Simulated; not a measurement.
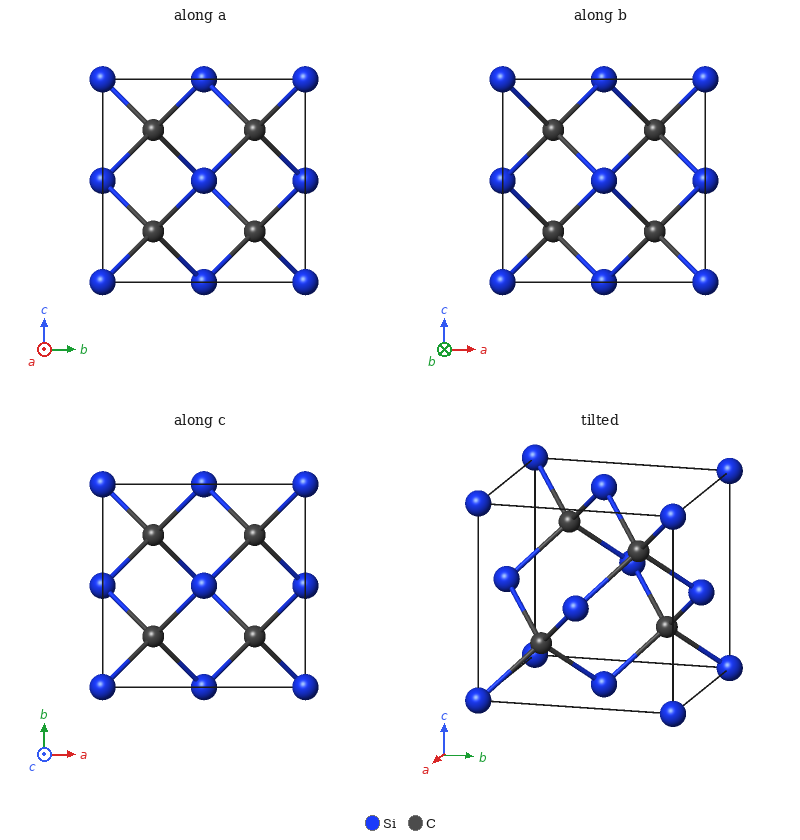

We look at a ball-and-stick model of the crystal along the a axis, along the b axis, along the c axis and slightly off an axis. One conventional unit cell is outlined, and atoms on its boundary appear in each equivalent place.

Lattice parameters: a = 4.4341 Å, b = 4.4341 Å, c = 4.4341 Å, α = 90.000°, β = 90.000°, γ = 90.000°.

> From the views, write a CIF with its space group and independent sites.

```cif
data_structure
_symmetry_space_group_name_H-M 'F -4 3 m'
_symmetry_Int_Tables_number 216
_cell_length_a 4.4341
_cell_length_b 4.4341
_cell_length_c 4.4341
_cell_angle_alpha 90.000
_cell_angle_beta 90.000
_cell_angle_gamma 90.000
_cell_volume 87.18
loop_
_atom_site_label
_atom_site_type_symbol
_atom_site_symmetry_multiplicity
_atom_site_Wyckoff_symbol
_atom_site_fract_x
_atom_site_fract_y
_atom_site_fract_z
_atom_site_occupancy
Si1 Si 4 a 0.0000 0.0000 0.0000 1
C1 C 4 d 0.2500 0.2500 0.7500 1
```

It goes back to a structure type filled with these elements by a generator (whether the compound takes this form wasn't checked). The cell was then strained or its atoms displaced on purpose. It was run through an electronic-structure code as a DFT input.

At this level of theory the cell isn't at rest (stretched, at -11 GPa), so its distances can differ from those at equilibrium, the more so the softer the solid.

The r2SCAN single point behind this (2 atoms in its input) took 1.2 s (wall time) on 4 threads (processor not recorded). The program was a development build.
